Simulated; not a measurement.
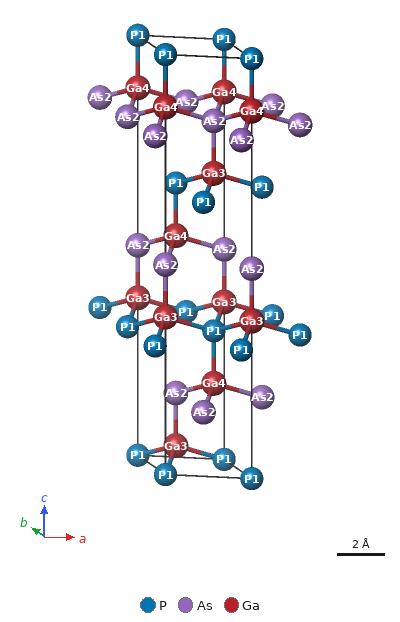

The input geometry (ball-and-stick view of the cell 3 times as large as that of the calculation, set on its symmetry axes, seen slightly off an axis; bonded neighbours outside the cell are drawn too; atoms are numbered from 1 in the order of the input). Near neighbours in the crystal (not all of them lie inside the picture): P has 4 Ga at 2.32 Å; As has 4 Ga at 2.32 Å; Ga has 1 As at 2.32 Å and 3 P at 2.32 Å; Ga has 3 As at 2.32 Å and 1 P at 2.32 Å.

Geometry relaxation, with input and output: Ga2AsP (part 1 of 2)

System: Ga2AsP (R3m, 4 atoms in the cell).
Method: DFT, PBE, plane waves, PAW, no spin polarisation.

The structure was built on a prototype by a generator; it need not be a known phase. Figures and captions count atoms from 1; the log counts them from 0 in places.

## The program's output
```
basis.fft_grid_basis auto: the FFT boxes are laid along the combinations [[1, -1, 0], [0, 1, 0], [0, -1, 1]] of the cell's own vectors, 3.782, 6.551 and 3.782 Å long. The dense box has 27×45×27 points. Along the cell's own vectors, as sized, it would have 45×45×45, 2.78 times as many. Of the 6 symmetry operations that the crystal satisfies within crystal.symmetry.tolerance (time reversal apart; of a slab, those that keep its plane) the dense box along the cell's own vectors carries 6, and the one as laid loses 4 of those. basis.fft_grid_basis: typed keeps the cell's own vectors: state it where this run's energies or levels are differenced outside the engine with another run's, or held beside a run that keeps those vectors. Those combinations have planes normal to reciprocal vector 3, as the cell's own vectors have. Each planar average written beside output.write_density, output.write_potential has a row for each plane of the box: 27. The volumetric files lie along those combinations, not along the cell's own vectors: a cube or XSF file states them, and fields.json those of NumPy files.
Engine: dft, aarch64-unknown-linux-gnu
Pseudopotentials: kind: paw
Pseudopotential: P, paw, valence charge 5, recommended cutoff 420 eV (normal), P.paw
Pseudopotential: As, paw, valence charge 15, recommended cutoff 420 eV (normal), As.paw
Pseudopotential: Ga, paw, valence charge 13, recommended cutoff 420 eV (normal), Ga.paw
Functional definition: PBE
  parameter kappa = 0.804
  parameter beta = 0.06672455060314922
  exchange = pbe_x(kappa = kappa, mu = beta*pi^2/3)
  correlation = pbe_c(beta = beta)
Crystal: 4 atoms, lattice volume = 76.529 Å³
Basis set: ecut = 420 eV, 1479 PW (Γ), FFT grids on a1−a2, a2, −a2+a3, exchange–correlation on 54×90×54 points (8 copies of the dense FFT grid, shifted against one another)
Bands: 28, of which v1, the nominal top of the filled ones, is band 23 counted from 1 (22 counted from 0)
Symmetry: 6 space group operations
Space group: R3m (ITA 160), of the structure as read, at distance tolerance 4.2e-5 Å
k-points: 65 of 512 (time reversal used)
Non-local potential: P, projectors of the file, l = 0: 2, l = 1: 2, l = 2: 2
Non-local potential: As, projectors of the file, l = 0: 2, l = 1: 2, l = 2: 3, l = 3: 1
Non-local potential: Ga, projectors of the file, l = 0: 2, l = 1: 2, l = 2: 3, l = 3: 1
PAW form: soft (Blöchl's): semilocal exchange-correlation on the pseudo side does not see the compensation charge
PAW one-centre angular grid: P, 110 points (default); XC on 64 Gauss nodes
PAW one-centre angular grid: As, 590 points (default); XC on 64 Gauss nodes
PAW one-centre angular grid: Ga, 590 points (default); XC on 64 Gauss nodes
Initial density: superposition of atomic densities (neutral atoms: chi_scale 0, normalization atom), corrected by the library's trained network
Initial wavefunctions: pseudopotential atomic-orbital guess
Functional: x = pbe(κ = 0.804, μ = 0.2195149727645171), c = pbe(β = 0.06672455060314922)
SCF iter   1: F=—  HF=-13178.841390 eV  |F-HF|=—  |Δ(HF+E_count)|=         —  Δρ=1.47e-3  dr2=2.95e-3  ethr=1.77e-3  ⟨swp⟩=7.2  Hψ=8814  notcnv=0
preconditioner: auto → Resta (q_TF=auto, 2.506 Å⁻¹)  ε∞=4.0  [insulator: Δε(μ)=1.293 eV  Ē_g=14.749 eV  σ=0.020 eV  W_gap=1.00  n_scr=22 (ndim 8)  ℏωp=25.5 eV  f_vac=0.023  D(μ)=0.00/eV (n_scr^D=0)  ε∞_Penn≈4.0]
SCF iter   2: F=—  HF=-13178.840189 eV  |F-HF|=—  |Δ(HF+E_count)|=   1.20e-3  Δρ=8.12e-4  dr2=6.51e-4  ethr=6.41e-6  ⟨swp⟩=2.4  Hψ=3402  notcnv=0  defer=59
SCF iter   3: F=—  HF=-13178.840195 eV  |F-HF|=—  |Δ(HF+E_count)|=   5.41e-6  Δρ=3.19e-4  dr2=7.42e-5  ethr=1.42e-6  ⟨swp⟩=2.0  Hψ=2931  notcnv=0  defer=59
SCF iter   4: F=—  HF=-13178.840163 eV  |F-HF|=—  |Δ(HF+E_count)|=   3.18e-5  Δρ=1.31e-4  dr2=1.96e-5  ethr=1.61e-7  ⟨swp⟩=2.0  Hψ=2965  notcnv=0  defer=59
SCF iter   5: F=—  HF=-13178.840174 eV  |F-HF|=—  |Δ(HF+E_count)|=   1.12e-5  Δρ=3.73e-5  dr2=1.36e-6  ethr=4.27e-8  ⟨swp⟩=2.0  Hψ=3250  notcnv=0  defer=59
SCF iter   6: F=—  HF=-13178.840175 eV  |F-HF|=—  |Δ(HF+E_count)|=   8.40e-7  Δρ=1.83e-5  dr2=2.71e-7  ethr=2.96e-9  ⟨swp⟩=2.5  Hψ=3322  notcnv=0  defer=59
SCF iter   7: F=-13178.840175 eV  HF=-13178.840175 eV  |F-HF|=5.46e-8  |Δ(HF+E_count)|=   3.27e-8  Δρ=8.01e-6  dr2=3.62e-8  ethr=2.17e-10  ⟨swp⟩=8.9  Hψ=13775  notcnv=0
SCF 1 converged in 7 iterations: F = -13178.840175 eV  dr2 = 3.62e-8
  greatest PAW one-centre occupation: 0.999 electrons in one spin orbital (limit 2), on the As atom at site 1 (counted from 0), in its partial waves of l = 2
relax step   1: F+E_penalty+E_count = -13178.84017505 eV  Δ(F+E_penalty+E_count) = +0.000e0 eV  max|allowed force component| = 8.462e-1 eV/Å  Δτ_max = 0.0000 Å  P = +14.733 GPa  Ω = 76.529 Å³  (7 SCF iters, dr2 threshold 1.00e-7 eV, accepted)
Crystal: 4 atoms, lattice volume = 85.028 Å³
Basis set: ecut = 420 eV, 1701 PW (Γ), FFT grids on a1−a2, a2, −a2+a3, exchange–correlation on 54×90×54 points (8 copies of the dense FFT grid, shifted against one another)
Initial density: handed on by an earlier stage of this run
Initial wavefunctions: those handed on with the density
iter 1 solved again at ethr=9.78e-5 eV; its pass at ethr=3.10e-3 eV (dr2=4.50e-2 eV) is discarded
SCF iter   1: F=—  HF=-13179.334826 eV  |F-HF|=—  |Δ(HF+E_count)|=         —  Δρ=6.68e-3  dr2=4.55e-2  ethr=9.78e-5  ⟨swp⟩=1.6  Hψ=11524  notcnv=0
preconditioner: auto → Resta (q_TF=auto, 2.463 Å⁻¹)  ε∞=3.8  [insulator: Δε(μ)=1.145 eV  Ē_g=14.318 eV  σ=0.020 eV  W_gap=1.00  n_scr=22 (ndim 8)  ℏωp=24.2 eV  f_vac=0.060  D(μ)=0.00/eV (n_scr^D=0)  ε∞_Penn≈3.8]
SCF iter   2: F=—  HF=-13179.328827 eV  |F-HF|=—  |Δ(HF+E_count)|=   6.00e-3  Δρ=3.73e-3  dr2=1.37e-2  ethr=9.78e-5  ⟨swp⟩=2.6  Hψ=2434  notcnv=0
SCF iter   3: F=—  HF=-13179.329373 eV  |F-HF|=—  |Δ(HF+E_count)|=   5.47e-4  Δρ=8.92e-4  dr2=8.99e-4  ethr=2.97e-5  ⟨swp⟩=4.1  Hψ=3415  notcnv=0
SCF iter   4: F=—  HF=-13179.329736 eV  |F-HF|=—  |Δ(HF+E_count)|=   3.62e-4  Δρ=5.39e-4  dr2=2.63e-4  ethr=1.95e-6  ⟨swp⟩=2.0  Hψ=3642  notcnv=0  defer=1
SCF iter   5: F=—  HF=-13179.329750 eV  |F-HF|=—  |Δ(HF+E_count)|=   1.40e-5  Δρ=1.64e-4  dr2=2.35e-5  ethr=5.71e-7  ⟨swp⟩=2.0  Hψ=3314  notcnv=0  defer=1
SCF iter   6: F=—  HF=-13179.329794 eV  |F-HF|=—  |Δ(HF+E_count)|=   4.46e-5  Δρ=5.41e-5  dr2=2.82e-6  ethr=5.11e-8  ⟨swp⟩=2.0  Hψ=3314  notcnv=0  defer=1
SCF iter   7: F=-13179.329795 eV  HF=-13179.329794 eV  |F-HF|=5.47e-7  |Δ(HF+E_count)|=   1.08e-7  Δρ=2.43e-5  dr2=3.48e-7  ethr=8.70e-10  ⟨swp⟩=9.4  Hψ=15719  notcnv=0
SCF 2 converged in 7 iterations: F = -13179.329795 eV  dr2 = 3.48e-7
  Residual-converged pass: ⟨swp⟩=1.1  Hψ=2094  notcnv=0  max |occ|·‖R‖ = 7.1e-9 eV (tolerance 1.0e-8 eV)  dr2=3.48e-7  dr2_onsite=8.37e-8  max |Δocc| = 2.1e-23
relax step   2: F+E_penalty+E_count = -13179.32979474 eV  Δ(F+E_penalty+E_count) = -4.896e-1 eV  max|allowed force component| = 9.946e-2 eV/Å  Δτ_max = 0.0457 Å  P = +3.395 GPa  Ω = 85.028 Å³  energy of the carried Pulay correction = -2.393e-3 eV  (7 SCF iters, dr2 threshold 4.00e-7 eV, accepted)
Crystal: 4 atoms, lattice volume = 88.031 Å³
Basis set: ecut = 420 eV, 1731 PW (Γ), FFT grids on a1−a2, a2, −a2+a3, exchange–correlation on 54×90×54 points (8 copies of the dense FFT grid, shifted against one another)
iter 1 solved again at ethr=5.94e-6 eV; its pass at ethr=3.10e-3 eV (dr2=2.73e-3 eV) is discarded
SCF iter   1: F=—  HF=-13179.367324 eV  |F-HF|=—  |Δ(HF+E_count)|=         —  Δρ=1.55e-3  dr2=2.76e-3  ethr=5.94e-6  ⟨swp⟩=2.0  Hψ=11809  notcnv=0
preconditioner: auto → Resta (q_TF=auto, 2.449 Å⁻¹)  ε∞=3.8  [insulator: Δε(μ)=0.813 eV  Ē_g=14.163 eV  σ=0.020 eV  W_gap=1.00  n_scr=28 (ndim 8)  ℏωp=23.7 eV  f_vac=0.049  D(μ)=0.00/eV (n_scr^D=0)  ε∞_Penn≈3.8]
SCF iter   2: F=—  HF=-13179.367042 eV  |F-HF|=—  |Δ(HF+E_count)|=   2.82e-4  Δρ=9.28e-4  dr2=1.02e-3  ethr=5.94e-6  ⟨swp⟩=1.3  Hψ=1840  notcnv=0
SCF iter   3: F=—  HF=-13179.367137 eV  |F-HF|=—  |Δ(HF+E_count)|=   9.50e-5  Δρ=1.94e-4  dr2=4.46e-5  ethr=2.21e-6  ⟨swp⟩=2.0  Hψ=2340  notcnv=0
SCF iter   4: F=—  HF=-13179.367185 eV  |F-HF|=—  |Δ(HF+E_count)|=   4.80e-5  Δρ=8.79e-5  dr2=8.96e-6  ethr=9.70e-8  ⟨swp⟩=2.0  Hψ=3315  notcnv=0
SCF iter   5: F=—  HF=-13179.367187 eV  |F-HF|=—  |Δ(HF+E_count)|=   1.60e-6  Δρ=4.01e-5  dr2=1.68e-6  ethr=1.95e-8  ⟨swp⟩=2.0  Hψ=3315  notcnv=0
SCF iter   6: F=-13179.367189 eV  HF=-13179.367189 eV  |F-HF|=2.30e-7  |Δ(HF+E_count)|=   1.96e-6  Δρ=1.91e-5  dr2=3.29e-7  ethr=8.70e-10  ⟨swp⟩=11.0  Hψ=16984  notcnv=0
SCF 3 converged in 6 iterations: F = -13179.367189 eV  dr2 = 3.29e-7
relax step   3: F+E_penalty+E_count = -13179.36718867 eV  Δ(F+E_penalty+E_count) = -3.739e-2 eV  max|allowed force component| = 4.661e-2 eV/Å  Δτ_max = 0.0096 Å  P = +0.689 GPa  Ω = 88.031 Å³  energy of the carried Pulay correction = -3.180e-3 eV  (6 SCF iters, dr2 threshold 4.00e-7 eV, accepted)
Crystal: 4 atoms, lattice volume = 88.831 Å³
Basis set: ecut = 420 eV, 1755 PW (Γ), FFT grids on a1−a2, a2, −a2+a3, exchange–correlation on 54×90×54 points (8 copies of the dense FFT grid, shifted against one another)
iter 1 solved again at ethr=6.74e-7 eV; its pass at ethr=3.10e-3 eV (dr2=3.10e-4 eV) is discarded
SCF iter   1: F=—  HF=-13179.368959 eV  |F-HF|=—  |Δ(HF+E_count)|=         —  Δρ=5.07e-4  dr2=2.48e-4  ethr=6.74e-7  ⟨swp⟩=3.8  Hψ=11428  notcnv=0
preconditioner: auto → Resta (q_TF=auto, 2.445 Å⁻¹)  ε∞=3.8  [insulator: Δε(μ)=0.745 eV  Ē_g=14.130 eV  σ=0.020 eV  W_gap=1.00  n_scr=28 (ndim 8)  ℏωp=23.6 eV  f_vac=0.045  D(μ)=0.00/eV (n_scr^D=0)  ε∞_Penn≈3.8]
SCF iter   2: F=—  HF=-13179.368930 eV  |F-HF|=—  |Δ(HF+E_count)|=   2.89e-5  Δρ=2.86e-4  dr2=8.00e-5  ethr=5.38e-7  ⟨swp⟩=1.7  Hψ=1893  notcnv=0
SCF iter   3: F=—  HF=-13179.368933 eV  |F-HF|=—  |Δ(HF+E_count)|=   3.65e-6  Δρ=6.17e-5  dr2=4.92e-6  ethr=1.74e-7  ⟨swp⟩=3.0  Hψ=3201  notcnv=0
SCF iter   4: F=—  HF=-13179.368935 eV  |F-HF|=—  |Δ(HF+E_count)|=   2.07e-6  Δρ=3.53e-5  dr2=1.18e-6  ethr=1.07e-8  ⟨swp⟩=2.0  Hψ=3315  notcnv=0
SCF iter   5: F=-13179.368936 eV  HF=-13179.368936 eV  |F-HF|=2.53e-7  |Δ(HF+E_count)|=   2.14e-7  Δρ=1.36e-5  dr2=1.48e-7  ethr=8.70e-10  ⟨swp⟩=10.0  Hψ=17220  notcnv=0
SCF 4 converged in 5 iterations: F = -13179.368936 eV  dr2 = 1.48e-7
relax step   4: F+E_penalty+E_count = -13179.36893596 eV  Δ(F+E_penalty+E_count) = -1.747e-3 eV  max|allowed force component| = 8.160e-3 eV/Å  Δτ_max = 0.0042 Å  P = +0.042 GPa  Ω = 88.831 Å³  energy of the carried Pulay correction = -3.385e-3 eV  (5 SCF iters, dr2 threshold 4.00e-7 eV, accepted)
Crystal: 4 atoms, lattice volume = 88.891 Å³
iter 1 solved again at ethr=1.13e-8 eV; its pass at ethr=3.10e-3 eV (dr2=5.19e-6 eV) is discarded
SCF iter   1: F=—  HF=-13179.368943 eV  |F-HF|=—  |Δ(HF+E_count)|=         —  Δρ=9.90e-5  dr2=6.02e-6  ethr=1.13e-8  ⟨swp⟩=3.0  Hψ=11029  notcnv=0
preconditioner: auto → Resta (q_TF=auto, 2.445 Å⁻¹)  ε∞=3.8  [insulator: Δε(μ)=0.734 eV  Ē_g=14.128 eV  σ=0.020 eV  W_gap=1.00  n_scr=28 (ndim 8)  ℏωp=23.6 eV  f_vac=0.044  D(μ)=0.00/eV (n_scr^D=0)  ε∞_Penn≈3.8]
SCF iter   2: F=—  HF=-13179.368944 eV  |F-HF|=—  |Δ(HF+E_count)|=   1.21e-6  Δρ=5.42e-5  dr2=2.05e-6  ethr=1.13e-8  ⟨swp⟩=1.1  Hψ=1831  notcnv=0
SCF iter   3: F=—  HF=-13179.368944 eV  |F-HF|=—  |Δ(HF+E_count)|=  7.99e-10  Δρ=8.98e-6  dr2=7.64e-8  ethr=4.46e-9  ⟨swp⟩=2.9  Hψ=2967  notcnv=0
SCF iter   4: F=—  HF=-13179.368944 eV  |F-HF|=—  |Δ(HF+E_count)|=   5.54e-9  Δρ=4.98e-6  dr2=2.39e-8  ethr=5.08e-11  ⟨swp⟩=9.2  Hψ=13693  notcnv=0
SCF iter   5: F=-13179.368944 eV  HF=-13179.368944 eV  |F-HF|=4.65e-9  |Δ(HF+E_count)|=   1.40e-8  Δρ=1.85e-6  dr2=4.03e-9  ethr=5.08e-11  ⟨swp⟩=8.8  Hψ=12272  notcnv=0
SCF 5 converged in 5 iterations: F = -13179.368944 eV  dr2 = 4.03e-9
relax step   5: F+E_penalty+E_count = -13179.36894420 eV  Δ(F+E_penalty+E_count) = -8.238e-6 eV  max|allowed force component| = 2.360e-3 eV/Å  Δτ_max = 0.0011 Å  P = -0.004 GPa  Ω = 88.891 Å³  energy of the carried Pulay correction = -3.400e-3 eV  (5 SCF iters, dr2 threshold 2.34e-8 eV, accepted)
Basis set: ecut = 420 eV, 1755 PW (Γ), FFT grids on a1−a2, a2, −a2+a3, exchange–correlation on 54×96×54 points (8 copies of the dense FFT grid, shifted against one another)
Initial wavefunctions: pseudopotential atomic-orbital guess (no wavefunctions were taken with the density)
iter 1 solved again at ethr=5.54e-7 eV; its pass at ethr=3.10e-3 eV (dr2=2.55e-4 eV) is discarded
SCF iter   1: F=—  HF=-13179.351561 eV  |F-HF|=—  |Δ(HF+E_count)|=         —  Δρ=1.23e-3  dr2=4.70e-5  ethr=5.54e-7  ⟨swp⟩=3.1  Hψ=12229  notcnv=0
preconditioner: auto → Resta (q_TF=auto, 2.445 Å⁻¹)  ε∞=3.8  [insulator: Δε(μ)=0.737 eV  Ē_g=14.132 eV  σ=0.020 eV  W_gap=1.00  n_scr=28 (ndim 8)  ℏωp=23.6 eV  f_vac=0.042  D(μ)=0.00/eV (n_scr^D=0)  ε∞_Penn≈3.8]
SCF iter   2: F=—  HF=-13179.368175 eV  |F-HF|=—  |Δ(HF+E_count)|=   1.66e-2  Δρ=6.24e-4  dr2=9.39e-6  ethr=1.02e-7  ⟨swp⟩=2.0  Hψ=2617  notcnv=0
SCF iter   3: F=—  HF=-13179.373683 eV  |F-HF|=—  |Δ(HF+E_count)|=   5.51e-3  Δρ=1.14e-4  dr2=7.65e-7  ethr=2.04e-8  ⟨swp⟩=2.3  Hψ=2371  notcnv=0
SCF iter   4: F=—  HF=-13179.373864 eV  |F-HF|=—  |Δ(HF+E_count)|=   1.81e-4  Δρ=1.78e-5  dr2=1.81e-7  ethr=1.66e-9  ⟨swp⟩=2.0  Hψ=3338  notcnv=0
SCF iter   5: F=—  HF=-13179.373865 eV  |F-HF|=—  |Δ(HF+E_count)|=   9.05e-7  Δρ=5.55e-6  dr2=4.43e-8  ethr=3.95e-10  ⟨swp⟩=2.0  Hψ=3288  notcnv=0
SCF iter   6: F=—  HF=-13179.373865 eV  |F-HF|=—  |Δ(HF+E_count)|=   1.18e-7  Δρ=1.96e-6  dr2=6.13e-9  ethr=9.63e-11  ⟨swp⟩=2.9  Hψ=2999  notcnv=0
SCF iter   7: F=—  HF=-13179.373865 eV  |F-HF|=—  |Δ(HF+E_count)|=   9.15e-9  Δρ=8.14e-7  dr2=8.50e-10  ethr=1.33e-11  ⟨swp⟩=2.0  Hψ=3352  notcnv=0
SCF iter   8: F=-13179.373865 eV  HF=-13179.373865 eV  |F-HF|=1.96e-10  |Δ(HF+E_count)|=   2.93e-9  Δρ=2.35e-7  dr2=2.00e-11  ethr=1.00e-12  ⟨swp⟩=5.9  Hψ=11218  notcnv=0
SCF 6 converged in 8 iterations: F = -13179.373865 eV  dr2 = 2.00e-11
relax step   6: F+E_penalty+E_count = -13179.37386535 eV  Δ(F+E_penalty+E_count) = -4.921e-3 eV  max|allowed force component| = 2.456e-3 eV/Å  Δτ_max = 0.0000 Å  P = +0.056 GPa  Ω = 88.891 Å³  stress off target by 6.05e-2 GPa  SCF on the basis re-selected at this cell (its energy is not comparable with the rows above)  (8 SCF iters)
basis re-selected at this cell: Δ(F+E_penalty+E_count) = -4.921e-3 eV, ΔP = +0.060 GPa vs the last step (what re-selecting the basis moved, of the pressure what is left beyond the Pulay correction that the steps carried, after the strain that the cell walked since its last selection, with what the two solves' SCF thresholds leave and, on support functions, any second-order correction that the steps lacked; it is no measure of the basis error at this ecutwfc). The dense FFT grid was sized anew with the basis: this SCF ran on 27×48×27 points, the steps before it on 27×45×27, so part of this shift can come from that change (see relax.cell in the input reference). This SCF's stress stands 6.05e-2 GPa from its target on what of the cell is left free (relax.cell.stress_tol is 5.00e-2 GPa) and its largest allowed force component is 2.46e-3 eV/Å (relax.f_tol is 5.00e-3 eV/Å): not within both, so this SCF does not close the relaxation
Crystal: 4 atoms, lattice volume = 88.963 Å³
iter 1 solved again at ethr=3.54e-9 eV; its pass at ethr=3.10e-3 eV (dr2=1.63e-6 eV) is discarded
SCF iter   1: F=—  HF=-13179.373855 eV  |F-HF|=—  |Δ(HF+E_count)|=         —  Δρ=4.06e-5  dr2=1.66e-6  ethr=3.54e-9  ⟨swp⟩=3.0  Hψ=9507  notcnv=0
preconditioner: auto → Resta (q_TF=auto, 2.444 Å⁻¹)  ε∞=3.8  [insulator: Δε(μ)=0.729 eV  Ē_g=14.125 eV  σ=0.020 eV  W_gap=1.00  n_scr=28 (ndim 8)  ℏωp=23.6 eV  f_vac=0.044  D(μ)=0.00/eV (n_scr^D=0)  ε∞_Penn≈3.8]
SCF iter   2: F=—  HF=-13179.373864 eV  |F-HF|=—  |Δ(HF+E_count)|=   8.44e-6  Δρ=2.29e-5  dr2=5.44e-7  ethr=3.54e-9  ⟨swp⟩=1.8  Hψ=1894  notcnv=0
SCF iter   3: F=—  HF=-13179.373864 eV  |F-HF|=—  |Δ(HF+E_count)|=   6.45e-9  Δρ=4.54e-6  dr2=3.05e-8  ethr=1.18e-9  ⟨swp⟩=2.0  Hψ=2264  notcnv=0
SCF iter   4: F=-13179.373864 eV  HF=-13179.373864 eV  |F-HF|=2.34e-9  |Δ(HF+E_count)|=   1.99e-8  Δρ=2.28e-6  dr2=4.62e-9  ethr=1.99e-11  ⟨swp⟩=8.0  Hψ=10969  notcnv=0
SCF 7 converged in 4 iterations: F = -13179.373864 eV  dr2 = 4.62e-9
relax step   7: F+E_penalty+E_count = -13179.37386386 eV  Δ(F+E_penalty+E_count) = +1.492e-6 eV  max|allowed force component| = 5.877e-4 eV/Å  Δτ_max = 0.0003 Å  P = +0.001 GPa  Ω = 88.963 Å³  energy of the carried Pulay correction = -1.552e-5 eV  (4 SCF iters, dr2 threshold 9.14e-9 eV, accepted)
iter 1 solved again at ethr=4.34e-7 eV; its pass at ethr=3.10e-3 eV (dr2=2.00e-4 eV) is discarded
SCF iter   1: F=—  HF=-13179.373879 eV  |F-HF|=—  |Δ(HF+E_count)|=         —  Δρ=3.03e-6  dr2=6.33e-9  ethr=4.34e-7  ⟨swp⟩=3.2  Hψ=12336  notcnv=0
eigensolver tolerance schedule: the retry pair's looser diagonalisation over-reported the residual by 31519.69 of it (diagonalisation noise at an unbounded share of the residual, at the tolerance the schedule requests for it); recorded, not acted on — ethr = c·dr2/N_el stays at c = 1.0e-1
preconditioner: auto → Resta (q_TF=auto, 2.444 Å⁻¹)  ε∞=3.8  [insulator: Δε(μ)=0.729 eV  Ē_g=14.125 eV  σ=0.020 eV  W_gap=1.00  n_scr=28 (ndim 8)  ℏωp=23.6 eV  f_vac=0.043  D(μ)=0.00/eV (n_scr^D=0)  ε∞_Penn≈3.8]
SCF iter   2: F=—  HF=-13179.373888 eV  |F-HF|=—  |Δ(HF+E_count)|=   8.82e-6  Δρ=3.18e-6  dr2=4.99e-9  ethr=1.38e-11  ⟨swp⟩=3.9  Hψ=4793  notcnv=0
SCF iter   3: F=—  HF=-13179.373888 eV  |F-HF|=—  |Δ(HF+E_count)|=   1.15e-9  Δρ=1.66e-6  dr2=1.61e-9  ethr=1.08e-11  ⟨swp⟩=2.0  Hψ=2670  notcnv=0
SCF iter   4: F=—  HF=-13179.373888 eV  |F-HF|=—  |Δ(HF+E_count)|=   2.37e-9  Δρ=1.07e-6  dr2=5.05e-10  ethr=3.49e-12  ⟨swp⟩=2.0  Hψ=3032  notcnv=0
SCF iter   5: F=—  HF=-13179.373888 eV  |F-HF|=—  |Δ(HF+E_count)|=  2.20e-10  Δρ=5.38e-7  dr2=1.23e-10  ethr=1.10e-12  ⟨swp⟩=2.6  Hψ=3465  notcnv=0
SCF iter   6: F=-13179.373888 eV  HF=-13179.373888 eV  |F-HF|=2.00e-11  |Δ(HF+E_count)|=  3.64e-12  Δρ=1.76e-7  dr2=1.77e-11  ethr=1.00e-12  ⟨swp⟩=5.7  Hψ=9908  notcnv=0
SCF 8 converged in 6 iterations: F = -13179.373888 eV  dr2 = 1.77e-11
relax step   8: F+E_penalty+E_count = -13179.37388822 eV  Δ(F+E_penalty+E_count) = -2.436e-5 eV  max|allowed force component| = 5.837e-4 eV/Å  Δτ_max = 0.0000 Å  P = +0.001 GPa  Ω = 88.963 Å³  stress off target by 2.04e-3 GPa  SCF on the basis re-selected at this cell (its energy is not comparable with the rows above)  (6 SCF iters)
```

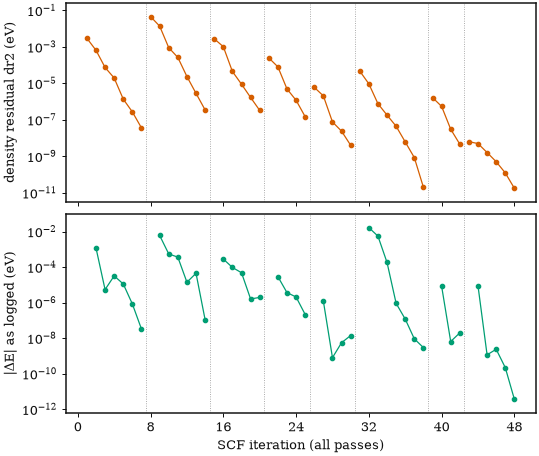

Convergence of the self-consistent field: density residual dr2 and size of the energy change against the SCF iteration. The dotted lines part the SCF passes of the relaxation: geometry steps, rejected trials and re-solves on a re-selected basis. The 8 passes take 4 to 8 iterations each, 48 in all.

Timing: the PBE relaxation behind this (4 atoms in its input) took 73 s of wall time on 2 threads of Arm Neoverse V1, with a peak memory of 0.46 GiB. Launch command: `dft run input.yaml --threads 2 --pin off --max-ram 2211MiB --backend cpu --events-out ev --progress --plain --runs-dir out`. The host was shared, so the time is rough. The program was a development build.
